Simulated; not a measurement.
Run report: AlN, geometry relaxation

AlN (2 atoms in the cell), computed with DFT PBE, scalar-relativistic, plane waves, PAW, no spin polarisation.

The structure was made by a generator, so it may or may not be a known phase. Figures and captions count atoms from 1; the log counts them from 0 in places.

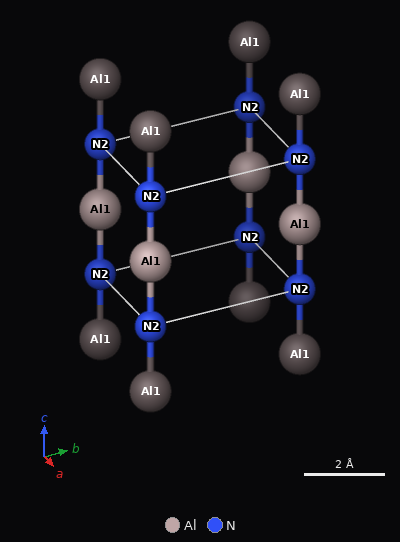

**Figure 1.** The structure as given in the input (ball-and-stick view of the cell of the calculation, seen slightly off an axis; neighbours outside the cell are drawn fainter; atoms are numbered from 1 in the order of the input). Near neighbours in the crystal (not all of them lie inside the picture): Al has 2 N at 1.69 Å; N has 2 Al at 1.69 Å.

Summary:

| quantity | value |
| --- | --- |
| outcome | converged |
| space group (tolerance 0.01 Å) | P6/mmm (191) |
| electrons treated | 8 |
| free energy | −920.6177 eV |
| Fermi energy | −1.264 eV |
| gap on the k-point mesh | 1.47 eV |
| pressure | 0.03 GPa |
| final volume | 79.18 Å³ |
| largest force (length of the vector) at the end | under 0.001 eV/Å |
| final cell | a = 5.204 Å, b = 5.204 Å, c = 3.375 Å, α = 90.00°, β = 90.00°, γ = 120.00° |
| hardware | 1 thread of Intel Xeon @ 2.70GHz, 189 GiB of memory available, shared host |
| wall time | 5.7 s |
| peak memory | 0.35 GiB |

Input file:
```yaml
crystal:
  lattice:
    - [5.2043784611, 0.0, 0.0]
    - [-2.6021892305, 4.5071239582, 0.0]
    - [0.0, 0.0, 3.3754447665]
  atoms:
    - { symbol: Al, position: [0.0, 0.0, 0.5] }
    - { symbol: "N", position: [0.0, 0.0, 0.0] }
basis:
  ecutwfc: 420
kpoints:
  mp_grid: { grid: [6, 6, 8] }
hamiltonian:
  xc: pbe
scf:
  occupations: { method: gaussian, width: 0.02 }
output:
  forces: true
  stress: true
  eigenvalues: true
  write_density: true
  write_potential: true
  elf: true
  volumetric_format: npy
relax:
  adjacent_minimum: "off"
  f_tol: 0.01
  max_steps: 80
  cell: { stress_tol: 0.05 }
```

Command:
```bash
dft run input.yaml --threads 1 --pin off --max-ram 2560MiB --backend cpu --events-out ev --progress --plain --runs-dir out
```

Output:
```
Engine: dft, x86_64-unknown-linux-gnu
Pseudopotentials: kind: paw
Pseudopotential: Al, paw, valence charge 3, recommended cutoff 420 eV (normal), Al.paw
Pseudopotential: N, paw, valence charge 5, recommended cutoff 420 eV (normal), N.paw
Functional definition: PBE
  parameter kappa = 0.804
  parameter beta = 0.06672455060314922
  exchange = pbe_x(kappa = kappa, mu = beta*pi^2/3)
  correlation = pbe_c(beta = beta)
Crystal: 2 atoms, lattice volume = 79.177 Å³
Basis set: ecut = 420 eV, 1577 PW (Γ), exchange–correlation on 72×72×48 points (8 copies of the dense FFT grid, shifted against one another)
Bands: 8, of which v1, the nominal top of the filled ones, is band 4 counted from 1 (3 counted from 0)
Symmetry: 24 space group operations
Space group: P6/mmm (ITA 191), of the structure as read, at distance tolerance 4.3e-5 Å
k-points: 35 of 288
Non-local potential: Al, projectors of the file, l = 0: 2, l = 1: 2, l = 2: 1
Non-local potential: N, projectors of the file, l = 0: 2, l = 1: 2, l = 2: 1
PAW form: soft (Blöchl's): semilocal exchange-correlation on the pseudo side does not see the compensation charge
PAW one-centre angular grid: Al, 110 points (default); XC on 64 Gauss nodes
PAW one-centre angular grid: N, 110 points (default); XC on 64 Gauss nodes
Initial density: superposition of atomic densities (neutral atoms: chi_scale 0, normalization atom), corrected by the library's trained network
Initial wavefunctions: pseudopotential atomic-orbital guess
Functional: x = pbe(κ = 0.804, μ = 0.2195149727645171), c = pbe(β = 0.06672455060314922)
SCF iter   1: F=—  HF=-920.619900 eV  |F-HF|=—  |Δ(HF+E_count)|=         —  Δρ=6.18e-3  dr2=2.87e-2  ethr=1.77e-3  ⟨swp⟩=6.6  Hψ=2528  notcnv=0
preconditioner: auto → none  [insulator: Δε(μ)=1.570 eV  Ē_g=10.125 eV  σ=0.020 eV  W_gap=1.00  n_scr=8 (ndim 8)  ℏωp=11.8 eV  f_vac=0.331  D(μ)=0.00/eV (n_scr^D=0)  ε∞_Penn≈2.4]
SCF iter   2: F=—  HF=-920.620192 eV  |F-HF|=—  |Δ(HF+E_count)|=   2.91e-4  Δρ=4.67e-3  dr2=1.69e-2  ethr=3.58e-4  ⟨swp⟩=2.2  Hψ=816  notcnv=0
SCF iter   3: F=—  HF=-920.616698 eV  |F-HF|=—  |Δ(HF+E_count)|=   3.49e-3  Δρ=1.68e-3  dr2=1.52e-3  ethr=2.11e-4  ⟨swp⟩=2.5  Hψ=538  notcnv=0
SCF iter   4: F=—  HF=-920.617343 eV  |F-HF|=—  |Δ(HF+E_count)|=   6.45e-4  Δρ=2.57e-4  dr2=3.15e-5  ethr=1.90e-5  ⟨swp⟩=2.8  Hψ=546  notcnv=0
SCF iter   5: F=—  HF=-920.617658 eV  |F-HF|=—  |Δ(HF+E_count)|=   3.15e-4  Δρ=3.03e-5  dr2=7.45e-7  ethr=3.93e-7  ⟨swp⟩=2.1  Hψ=516  notcnv=0
SCF iter   6: F=-920.617660 eV  HF=-920.617660 eV  |F-HF|=4.06e-9  |Δ(HF+E_count)|=   2.40e-6  Δρ=5.02e-6  dr2=1.05e-8  ethr=1.25e-9  ⟨swp⟩=10.5  Hψ=2163  notcnv=0
SCF 1 converged in 6 iterations: F = -920.617660 eV  dr2 = 1.05e-8
  greatest PAW one-centre occupation: 0.791 electrons in one spin orbital (limit 2), on the N atom at site 1 (counted from 0), in its partial waves of l = 0
relax step   1: F+E_penalty+E_count = -920.61766031 eV  Δ(F+E_penalty+E_count) = +0.000e0 eV  max|allowed force component| = 7.704e-34 eV/Å  Δτ_max = 0.0000 Å  P = +0.031 GPa  Ω = 79.177 Å³  (6 SCF iters, dr2 threshold 1.00e-7 eV, accepted)
Initial density: handed on by an earlier stage of this run
Initial wavefunctions: pseudopotential atomic-orbital guess (no wavefunctions were taken with the density)
iter 1 solved again at ethr=6.28e-7 eV; its pass at ethr=3.10e-3 eV (dr2=5.03e-5 eV) is discarded
SCF iter   1: F=—  HF=-920.617408 eV  |F-HF|=—  |Δ(HF+E_count)|=         —  Δρ=1.12e-5  dr2=4.50e-8  ethr=6.28e-7  ⟨swp⟩=3.2  Hψ=3258  notcnv=0
eigensolver tolerance schedule: the retry pair's looser diagonalisation over-reported the residual by 1115.18 of it (diagonalisation noise at 0.29 of the residual, at the tolerance the schedule requests for it); recorded, not acted on — ethr = c·dr2/N_el stays at c = 1.0e-1
preconditioner: auto → none  [insulator: Δε(μ)=1.474 eV  Ē_g=10.058 eV  σ=0.020 eV  W_gap=1.00  n_scr=8 (ndim 8)  ℏωp=11.8 eV  f_vac=0.313  D(μ)=0.00/eV (n_scr^D=0)  ε∞_Penn≈2.4]
SCF iter   2: F=—  HF=-920.617660 eV  |F-HF|=—  |Δ(HF+E_count)|=   2.52e-4  Δρ=6.03e-6  dr2=4.05e-8  ethr=5.63e-10  ⟨swp⟩=3.1  Hψ=470  notcnv=0
SCF iter   3: F=—  HF=-920.617660 eV  |F-HF|=—  |Δ(HF+E_count)|=   8.11e-9  Δρ=2.05e-6  dr2=1.63e-9  ethr=5.06e-10  ⟨swp⟩=2.2  Hψ=399  notcnv=0
SCF iter   4: F=—  HF=-920.617660 eV  |F-HF|=—  |Δ(HF+E_count)|=  1.14e-10  Δρ=1.20e-6  dr2=6.63e-10  ethr=2.04e-11  ⟨swp⟩=1.1  Hψ=283  notcnv=0
SCF iter   5: F=-920.617660 eV  HF=-920.617660 eV  |F-HF|=2.39e-12  |Δ(HF+E_count)|=  1.98e-10  Δρ=8.28e-8  dr2=2.76e-12  ethr=1.00e-12  ⟨swp⟩=4.0  Hψ=1230  notcnv=0
SCF 2 converged in 5 iterations: F = -920.617660 eV  dr2 = 2.76e-12
relax step   2: F+E_penalty+E_count = -920.61766031 eV  Δ(F+E_penalty+E_count) = -4.253e-9 eV  max|allowed force component| = 8.217e-33 eV/Å  Δτ_max = 0.0000 Å  P = +0.031 GPa  Ω = 79.177 Å³  stress off target by 3.97e-2 GPa  SCF on the basis re-selected at this cell (its energy is not comparable with the rows above)  (5 SCF iters)
```

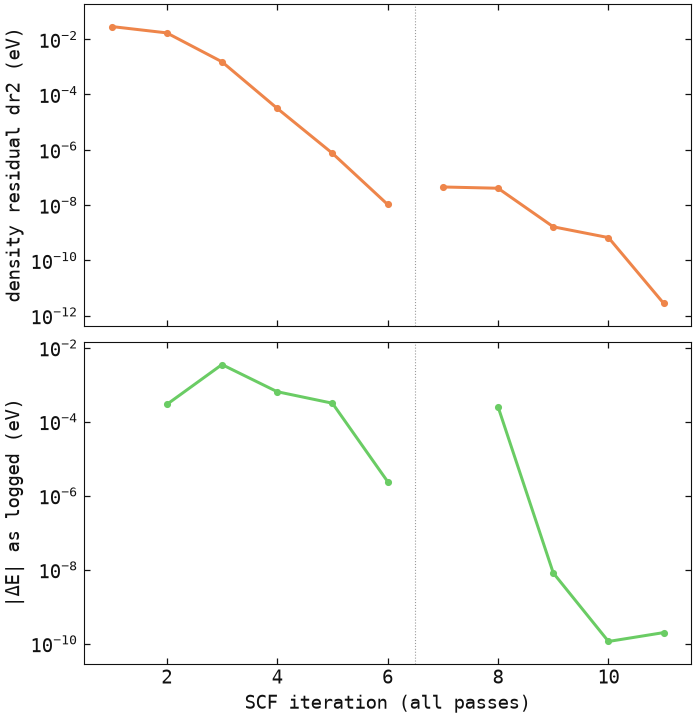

**Figure 2.** Convergence of the self-consistent field: density residual dr2 and size of the energy change against the SCF iteration. The dotted lines part the SCF passes of the relaxation: geometry steps, rejected trials and re-solves on a re-selected basis. The passes take 6 and 5 iterations.

```
basis re-selected at this cell: Δ(F+E_penalty+E_count) = -4.253e-9 eV, ΔP = -0.000 GPa vs the last step (what re-selecting the basis moved, of the pressure what is left beyond the Pulay correction that the steps carried, after the strain that the cell walked since its last selection, with what the two solves' SCF thresholds leave and, on support functions, any second-order correction that the steps lacked; it is no measure of the basis error at this ecutwfc). This SCF's stress stands 3.97e-2 GPa from its target on what of the cell is left free (relax.cell.stress_tol is 5.00e-2 GPa) and its largest allowed force component is 8.22e-33 eV/Å (relax.f_tol is 1.00e-2 eV/Å): within both
SCF converged after 5 iterations
Free energy (F): -920.617660 eV
Harris-Foulkes:  -920.617660 eV  (|F-HF|=2.39e-12)
Internal energy: -920.617660 eV  (E = F + TS)
E sigma→0 (E₀):  -920.617660 eV
Fermi energy:    -1.264233 eV
--- Per-component energies (eV) ---
  E_band       = -50.356799
  E_kinetic    = 151.580786
  E_local      = -506.047499  (includes V_loc(G=0)·N_el)
  E_nonlocal   = 56.687650
  E_hartree    = 186.538362
  E_xc         = -97.859528
  E_vxc        = -102.423200  (∫ρ·V_xc dr)
  E_paw        = -595.167748  (= ΣΔE_a)
  E_vpaw       = -23.231373  (= ΣTr[D̂ρ^β])
  E_aug_tail   = 0.000096  (compensation charges beyond the density's cutoff)
  E_ewald      = -116.349780
  E_smearing   = -0.000000  (= −TS)
  E_closure    = -0.000000  (closes the sum)
  Σ components = -920.617660   (vs F -920.617660, Δ=0.00e0)
--- Forces (eV/Å), atoms counted from 1 ---
  atom   1  Al     0.00000000    -0.00000000     0.00000000
  atom   2  N      0.00000000     0.00000000     0.00000000
  max |Σ_I F_I| component: 1.64e-32 eV/Å
--- Stress (GPa, compression-positive) ---
        0.039680       0.000000       0.000000
        0.000000       0.039680       0.000000
        0.000000       0.000000       0.014331
  P = ⅓ Tr σ = 0.0312 GPa (0.312 kbar)
--- Band table (eV; the first three rows and the last of 35) ---
  k-point 0: bands = ["-14.5975", "-4.4032", "-2.8629", "-2.8629", "-0.5272", "5.7632", "5.9196", "5.9196"]
  k-point 1: bands = ["-14.5096", "-4.8625", "-2.7610", "-2.7610", "-0.1278", "5.8912", "5.8912", "5.9865"]
  k-point 2: bands = ["-14.2815", "-5.7888", "-2.4877", "-2.4877", "0.7509", "4.7465", "4.7465", "6.2062"]
  k-point 34: bands = ["-13.9005", "-6.8502", "-2.1211", "-2.1211", "2.2123", "2.2123", "3.8607", "7.2350"]
--- Relaxed structure (1 steps of the walk, 1 accepted, 1 SCFs on fresh bases) ---
  F+E_penalty+E_count = -920.61766031 eV   max|allowed force component| = 8.217e-33 eV/Å   (the final SCF, on the basis selected at the relaxed cell)
  cell:  # Å, volume = 79.1771 Å³
    - [5.2043784610877815, -2.8867468014618768e-11, 0.0]
    - [-2.6021892305188907, 4.507123958225016, 0.0]
    - [0.0, 0.0, 3.3754447665]
  atoms:
    - { symbol: Al, position: [0.0, 0.0, 0.5000000000000001] }
    - { symbol: N, position: [0.0, 0.0, 0.0] }
```

Trajectory as extended XYZ (Å, eV, eV/Å), 2 frames, from step=1 to step=2:
```
2
Lattice="5.2044 0.0000 0.0000 -2.6022 4.5071 0.0000 0.0000 0.0000 3.3754" Properties=species:S:1:pos:R:3:forces:R:3 step=1 energy=-920.61766 pressure_GPa=0.03
Al    0.0000    0.0000    1.6877    0.0000   0.0000   0.0000
N     0.0000    0.0000    0.0000    0.0000   0.0000   0.0000
2
Lattice="5.2044 0.0000 0.0000 -2.6022 4.5071 0.0000 0.0000 0.0000 3.3754" Properties=species:S:1:pos:R:3:forces:R:3 step=2 energy=-920.61766 pressure_GPa=0.03
Al    0.0000    0.0000    1.6877    0.0000   0.0000   0.0000
N     0.0000    0.0000    0.0000    0.0000   0.0000   0.0000
```

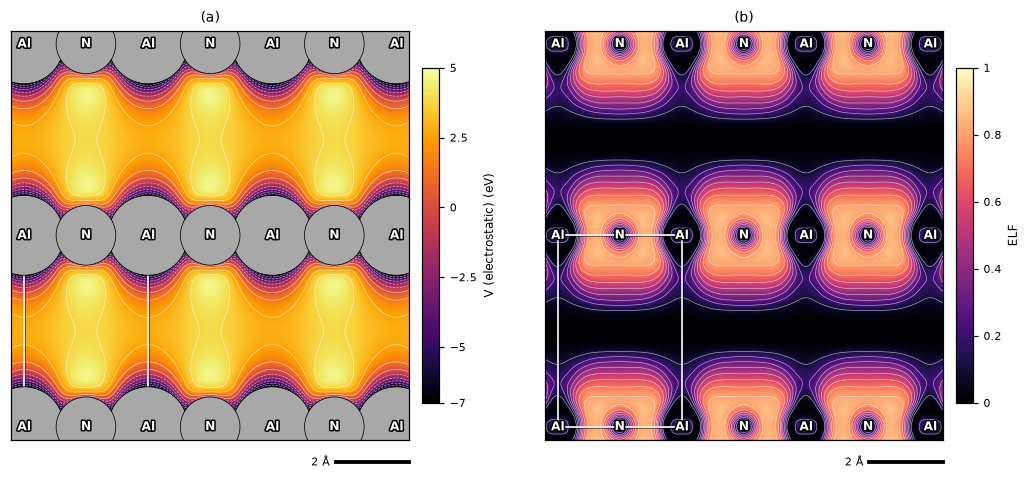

**Figure 3.** (a) electrostatic potential (local pseudopotential plus Hartree) felt by an electron; (b) electron localisation function on the (11̄0) plane of the conventional cell. Grey discs, where drawn, cover atomic cores. Atoms in the plane: Al and N. Al–N (1.69 Å): the ELF is about 0.80 at the midpoint. Outside the cores the potential energy rises away from the atoms and is highest about 1.4 Å from the nearest atoms; outside the discs it spans about 12 eV, and its zero is arbitrary. In a PAW calculation such maps are meaningful between the atoms, not at the nuclei.

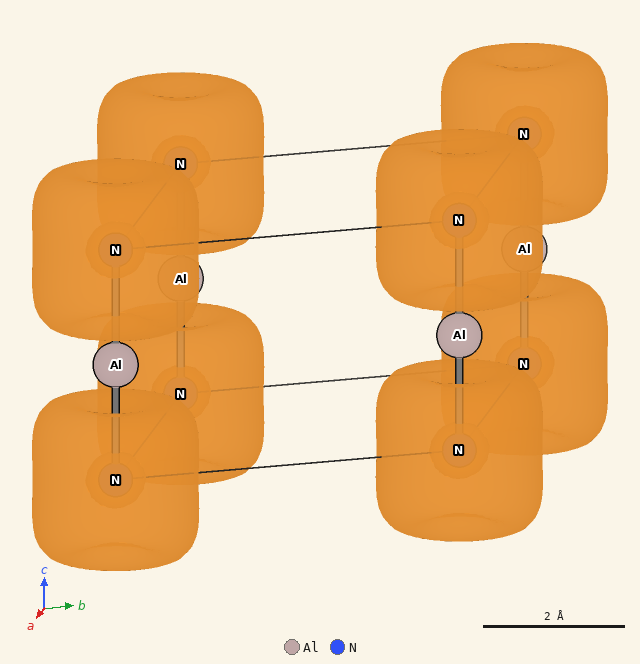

**Figure 4.** Isosurface of the electron localisation function at 0.65 (orange), seen slightly off an axis. Core shells and regions of very low density are left out. Sticks mark near contacts. The outline is the cell set on symmetry axes. Profiles from the grid: Al–N (1.69 Å): the ELF is about 0.80 at the midpoint.
